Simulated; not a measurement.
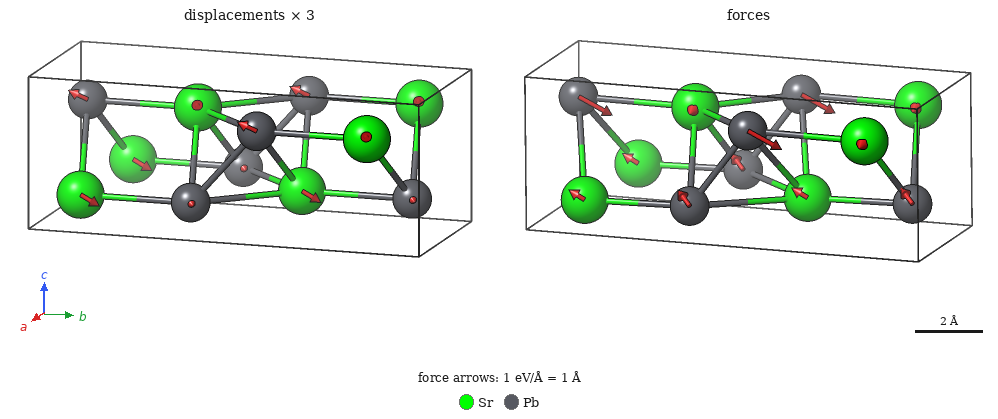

Left: crystalline SrPb (built on the CrB type), with red arrows for the displacements applied to it (without the part that the change of the cell carries along). Right: the displaced structure with the computed forces. Besides, the cell is strained by +1.4 % along [1 −1 2], +1.2 % roughly along [2 0 −1], −0.9 % along [1 1 3] (volume +1.7 %). Style: ball-and-stick. Shown: the conventional cell (2 times the calculation's cell), slightly off an axis. Lengths and directions refer to the drawn axes.

Theory: DFT PBE, scalar-relativistic, plane waves, PAW. Set-up: plane-wave cutoff 420 eV; k-point mesh 8 × 8 × 8; occupations gaussian; smearing width 0.05 eV; no spin polarisation.

Question: Where do the forces point?

Answer: Atoms are displaced by up to 0.23 Å (root mean square over those that move 0.19 Å) relative to the cell. No relaxation follows. The energy rises by 68.1 meV per atom. Pressure: 0.0 GPa before, 0.5 GPa after. The principal stresses (compression positive) are 1.2 GPa along [0 1 −1], 0.7 GPa in a general direction near [0 1 3], −0.6 GPa roughly along a. The largest force is 1.2 eV/Å, on a Pb atom. The forces mostly point back along the displacements (cosine −0.90). Among the bonded contacts that change: Pb–Sr 3.532 → 3.402 to 3.865 Å, Pb–Sr 3.724 → 3.514 to 3.935 Å, Pb–Pb 3.155 → 2.956 to 3.075 Å, Pb–Sr 3.498 → 3.355 to 3.640 Å. The space group (tolerance 0.01 Å) goes from Cmcm (No. 63) to P1 (No. 1).

Wall time of the runs with 4 atoms in the input: PBE single point, 40 s; PBE cell relaxation, 61 s. They ran on 2 threads of Intel Xeon 6975P-C (Granite Rapids). Launch command: `dft run input.yaml --threads 2 --pin off --max-ram 2662MiB --backend cpu --events-out ev --progress --plain --runs-dir out`. Each time covers all that its run computed. The hosts were shared, and the program was a development build.
